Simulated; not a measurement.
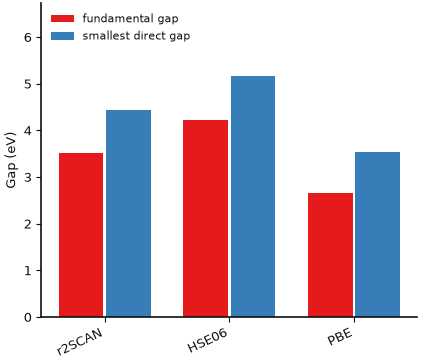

Gaps of MgO, space group Cmmm, 2 atoms in the cell, CsCl type, shear (xy) strain +4.4%, at several levels of theory on one cell (plane waves and PAW; edges over the mesh and the special points).

How does the gap depend on the level, and does its kind change?

In rising order: PBE 2.66 eV, r2SCAN 3.51 eV and HSE06 4.21 eV. It is indirect at every level.

Run times: 3 timed runs behind this (inputs of 2 atoms) needed 0.54 to 4.4 s of wall time each, on 4 threads (processor not recorded). The program was a development build.
